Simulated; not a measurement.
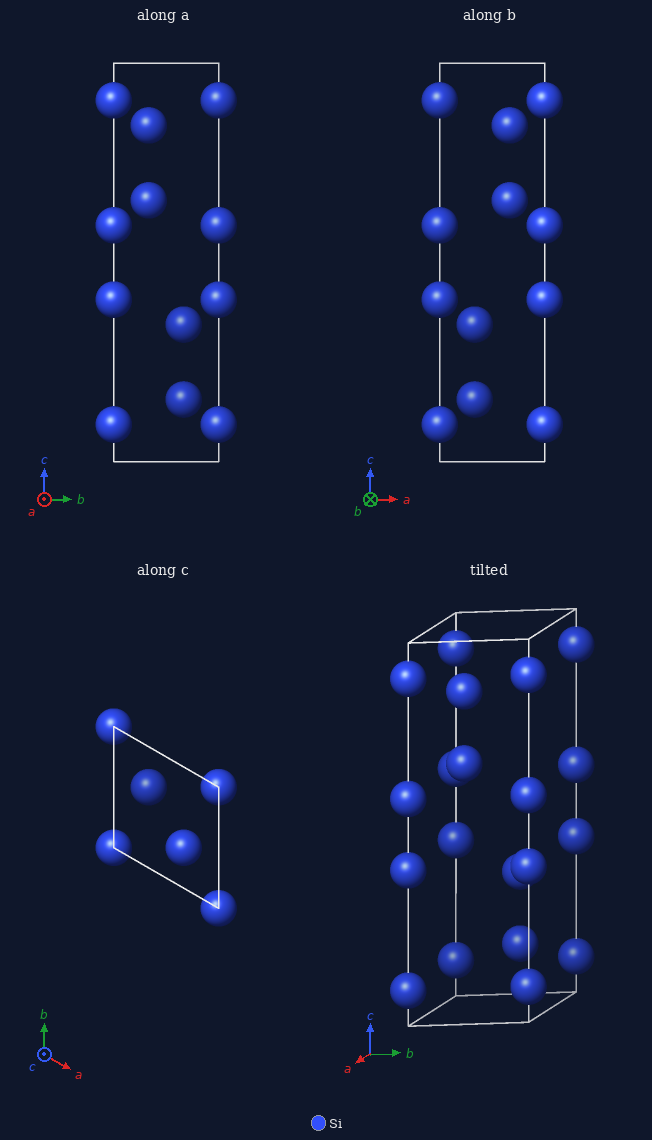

View along the a axis, along the b axis, along the c axis and slightly off an axis, drawn as a spheres-only model. The edges of the conventional unit cell are marked.

Lattice parameters: a = 3.8402 Å, b = 3.8402 Å, c = 12.6237 Å, α = 90.000°, β = 90.000°, γ = 120.000°.

### Transcribe the picture into a CIF in P1 with every atom of the cell, with free fractional coordinates to two decimals.

```cif
data_structure
_symmetry_space_group_name_H-M 'P 1'
_symmetry_Int_Tables_number 1
_cell_length_a 3.8402
_cell_length_b 3.8402
_cell_length_c 12.6237
_cell_angle_alpha 90.000
_cell_angle_beta 90.000
_cell_angle_gamma 120.000
_cell_volume 161.22
loop_
_atom_site_label
_atom_site_type_symbol
_atom_site_fract_x
_atom_site_fract_y
_atom_site_fract_z
_atom_site_occupancy
Si1 Si 0.00 0.00 0.91 1
Si2 Si 0.3333 0.6667 0.16 1
Si3 Si 0.00 0.00 0.41 1
Si4 Si 0.6667 0.3333 0.66 1
Si5 Si 0.00 0.00 0.09 1
Si6 Si 0.3333 0.6667 0.34 1
Si7 Si 0.00 0.00 0.59 1
Si8 Si 0.6667 0.3333 0.84 1
```

The starting point was a structure type filled with this element by a generator (whether the element takes this form wasn't checked). Earlier steps of the study may have refined or changed the cell and positions. It was run through an electronic-structure code as a DFT input.

The LDA single point behind this (8 atoms in its input) took 1.6 s on 4 threads of Intel Xeon 6975P-C (Granite Rapids), with a peak memory of 0.5 GiB. The command was `dft run input.yaml --threads 4 --pin off --max-ram 7372MiB --backend cpu --events-out ev --progress --plain --runs-dir out`. The host was shared, and the program was a development build.
